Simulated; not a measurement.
Single-point calculation of ZrSe$_{3}$ (part 1 of 3)

ZrSe$_{3}$ (Im-3m, 4 atoms in the cell), computed with DFT PBE, scalar-relativistic, plane waves, PAW, spin-polarised.

The structure was made by a generator, so it may or may not be a known phase.

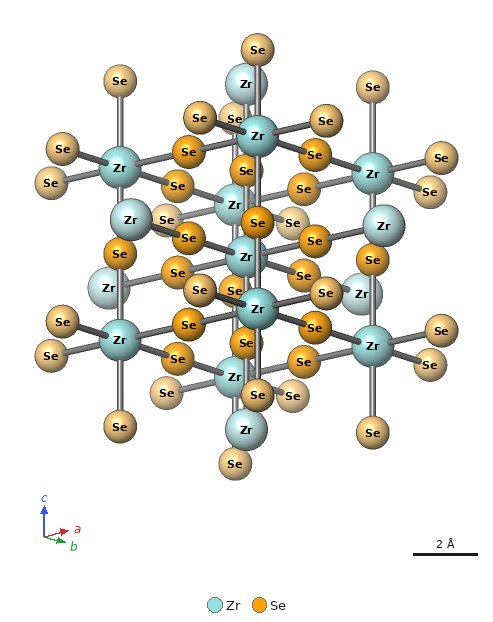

The input geometry (ball-and-stick view of the cell 2 times as large as that of the calculation, set on its symmetry axes, seen at an oblique angle; neighbours outside the cell are drawn fainter).

Results in brief

| quantity | value |
| --- | --- |
| outcome | converged |
| space group (tolerance 0.01 Å) | Im-3m (229) |
| electrons treated | 60 |
| free energy | −20592.1279 eV |
| Fermi energy | 11.784 eV |
| gap on the k-point mesh | none (metallic) |
| net moment of the cell | 0.00 μB |
| integrated absolute moment | 0.00 μB |
| pressure | 0.00 GPa |
| largest force (length of the vector) | under 0.001 eV/Å |
| hardware | 1 thread of AMD EPYC (Zen 3), 32 GiB of memory available, shared host |
| wall time | 36 s |
| peak memory | 0.49 GiB |

Notes

The program warns: starting moments were lost or changed.

Input file
```yaml
crystal:
  lattice:
    - [-2.818177694, 2.818177694, 2.818177694]
    - [2.818177694, -2.818177694, 2.818177694]
    - [2.818177694, 2.818177694, -2.818177694]
  atoms:
    - { symbol: Zr, position: [0.0, 0.0, 0.0], spin: 1.0 }
    - { symbol: Se, position: [0.0, 0.5, 0.5] }
    - { symbol: Se, position: [0.5, 0.0, 0.5] }
    - { symbol: Se, position: [0.5, 0.5, 0.0] }
basis:
  ecutwfc: 420
kpoints:
  mp_grid: { grid: [4, 4, 4] }
hamiltonian:
  xc: pbe
scf:
  occupations: { method: gaussian, width: 0.1 }
  lower_state_search: "off"
output:
  forces: true
  stress: true
  eigenvalues: true
  populations: true
magnetization:
  spin_polarized: true
```

Launched with:
```bash
dft run input.yaml --threads 1 --pin off --max-ram 2560MiB --backend cpu --events-out ev --progress --plain --runs-dir out
```

What the program printed
```
Engine: dft, x86_64-unknown-linux-gnu
Pseudopotentials: kind: paw
Pseudopotential: Zr, paw, valence charge 12, recommended cutoff 420 eV (normal), Zr.paw
Pseudopotential: Se, paw, valence charge 16, recommended cutoff 420 eV (normal), Se.paw
Functional definition: PBE
  parameter kappa = 0.804
  parameter beta = 0.06672455060314922
  exchange = pbe_x(kappa = kappa, mu = beta*pi^2/3)
  correlation = pbe_c(beta = beta)
Crystal: 4 atoms, lattice volume = 89.529 Å³
Basis set: ecut = 420 eV, 1745 PW (Γ), exchange–correlation on 72×72×72 points (8 copies of the dense FFT grid, shifted against one another)
Bands: 37, of which v1, the nominal top of the filled ones, is band 30 counted from 1 (29 counted from 0)
Symmetry: 48 space group operations
Space group: Im-3m (ITA 229), of the structure as read, at distance tolerance 4.5e-5 Å
Magnetic group: BNS 229.140 (UNI 1642), of the structure as read, at distance tolerance 4.5e-5 Å
k-points: 8 of 64
Non-local potential: Zr, projectors of the file, l = 0: 3, l = 1: 2, l = 2: 2, l = 3: 2
Non-local potential: Se, projectors of the file, l = 0: 2, l = 1: 2, l = 2: 3, l = 3: 1
PAW form: soft (Blöchl's): semilocal exchange-correlation on the pseudo side does not see the compensation charge
PAW one-centre angular grid: Zr, 590 points (default); XC on 64 Gauss nodes
PAW one-centre angular grid: Se, 590 points (default); XC on 64 Gauss nodes
Initial density: superposition of atomic densities (chi_scale 0.1, normalization cell, long waves kept (reshape's long-wave potential 0.00 eV rms))
Starting moments: Σ|m| = 1 μB on 1 of 4 sites
Initial wavefunctions: pseudopotential atomic-orbital guess
Functional: x = pbe(κ = 0.804, μ = 0.2195149727645171), c = pbe(β = 0.06672455060314922)
```
